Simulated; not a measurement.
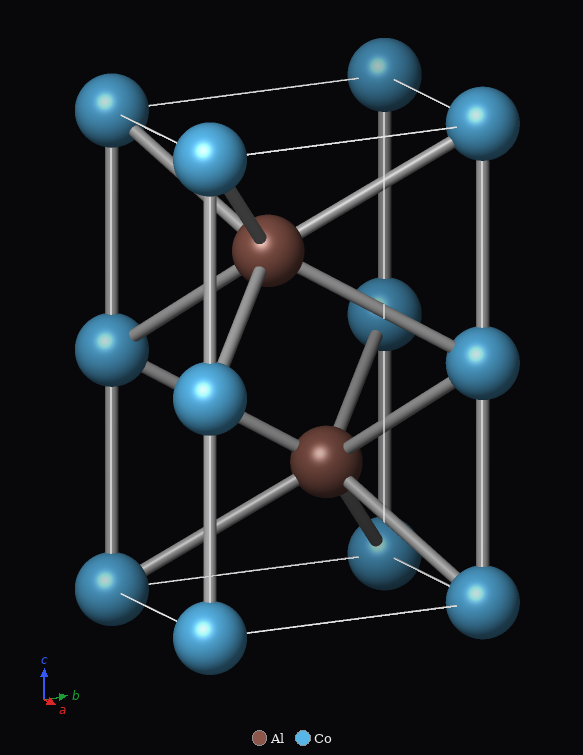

Shown here is a ball-and-stick view of the crystal, taken slightly off an axis. The parallelepiped is the conventional unit cell. Cell: a = 3.75 Å, b = 3.75 Å, c = 4.71 Å, α = 90.00°, β = 90.00°, γ = 120.00°.

The initial geometry was a structure type filled with these elements by a generator (whether the compound takes this form wasn't checked). Earlier steps of the study may have refined or changed the cell and positions. It went into a calculation with the program.

Q: Explain the picture.

A: The structure is one of AlCo. The lattice is primitive hexagonal and the space group P6_3/mmc (No. 194). Type of structure: nickel arsenide (NiAs) type. The cell has 4 atoms, namely 2 Al, 2 Co. Al is surrounded by six Co at about 2.5 Å. Around each Co lie six Al and two Co in a distorted cubic arrangement (about 2.5 Å to Al, 2.4 Å to Co). The bonds build a three-dimensional framework.

Level of theory and settings: DFT PBE, scalar-relativistic, plane waves, PAW, a 420 eV plane-wave basis, k-grid 12×12×10, Gaussian smearing of 0.1 eV, collinear spins.

Q: Which atoms carry magnetic moments in this run, and how do they order?

A: The state reached is ferromagnetic. Sizes: Co 0.7 μB; net moment 1.3 μB in the run's cell of 4 atoms.

Q: Metal or not?

A: No gap: in this calculation bands cross the Fermi level.

Q: What charge does Bader's analysis assign to each element?

A: Al +1.61 e; Co -1.61 e.

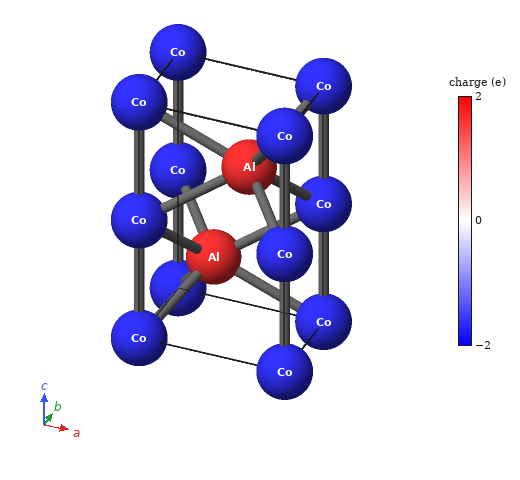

The atoms coloured by those charges. The run's cell of 4 atoms is drawn.

Q: Does the calculation find this structure at rest?

A: Yes. All forces vanish to within 0.01 eV/Å. The pressure is 0.0 GPa, close to zero.

Run time: the run behind this (4 atoms in its input, 3 SCF iterations) needed 72 s (wall time) on one thread of Arm Neoverse V2, with a peak memory of 0.53 GiB. The command was `dft run input.yaml --threads 1 --pin off --max-ram 2560MiB --backend cpu --events-out ev --progress --plain --runs-dir out`. The host was shared, so the time is rough. The program was a development build.
